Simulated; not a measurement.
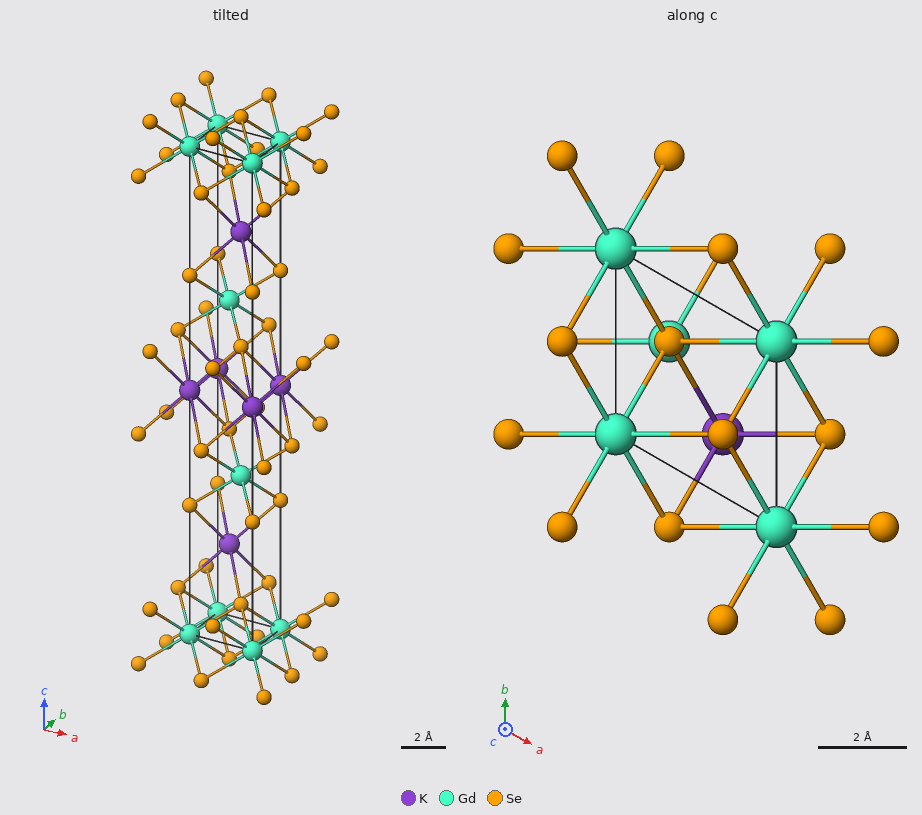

Structure drawing (ball-and-stick), viewed slightly off an axis and along the c axis. The conventional unit cell is outlined; an atom on or near a face, edge or corner is repeated at each equivalent position. Some atoms of the next cells are drawn as well.

KGdSe$_{2}$, α-NaFeO₂ type, space group R-3m (No. 166), a = 4.263 Å, b = 4.263 Å, c = 23.054 Å, α = 90.00°, β = 90.00°, γ = 120.00°. The structure was taken from a structure type filled with these elements by a generator (whether the compound takes this form wasn't checked). Earlier steps of the study may have refined or changed the cell and positions. A calculation with the program used it as input.

This one geometry was computed with an electronic-structure code (DFT, plane waves, PAW) at five levels of theory: PBE+U (U_eff = 6.00 eV on Gd f), PBE+U (U_eff = 5.00 eV on Gd f), PBE+U (U_eff = 2.00 eV on Gd f), PBE+U with spin-orbit coupling (U_eff = 6.00 eV on Gd f) and PBE+U (U_eff = 1.00 eV on Gd f).

How does the band gap change with the level of theory?

Answer. PBE+U with spin-orbit coupling (U_eff = 6.00 eV on Gd f): a gap of 1.53 eV on the k-mesh; PBE+U (U_eff = 1.00 eV on Gd f): a gap of 1.60 eV on the k-mesh; PBE+U (U_eff = 6.00 eV on Gd f): a gap of 1.67 eV on the k-mesh; PBE+U (U_eff = 5.00 eV on Gd f): a gap of 1.68 eV on the k-mesh; PBE+U (U_eff = 2.00 eV on Gd f): a gap of 1.71 eV on the k-mesh.

Collect the results in a table.

Answer.
| level | cutoff (eV) | k-mesh of the run's cell | gap (eV) | pressure (GPa) | absolute moment (μB/atom) |
| --- | --- | --- | --- | --- | --- |
| PBE+U (U_eff = 6.00 eV on Gd f) | 420 | 6×6×6 | 1.67 | 0.0 | 1.80 |
| PBE+U (U_eff = 5.00 eV on Gd f) | 420 | 6×6×6 | 1.68 | 0.0 | 1.80 |
| PBE+U (U_eff = 2.00 eV on Gd f) | 420 | 6×6×6 | 1.71 | -0.1 | 1.78 |
| PBE+U with spin-orbit coupling (U_eff = 6.00 eV on Gd f) | 420 | 6×6×6 | 1.53 | 0.0 | 1.79 |
| PBE+U (U_eff = 1.00 eV on Gd f) | 420 | 6×6×6 | 1.60 | -0.1 | 1.77 |

Gaps are taken on the k-mesh or band path of each run.

Wall-clock times with 4 atoms in the input: PBE+U single point (4 runs), 8.3 to 15 s each; PBE+U single point with spin-orbit coupling, 64 s. They ran on 2 threads of Arm Neoverse V2. Launch command: `dft run input.yaml --threads 2 --pin off --max-ram 2662MiB --backend cpu --events-out ev --progress --plain --runs-dir out`. Each time covers all that its run computed. The hosts were shared, and the program was a development build.
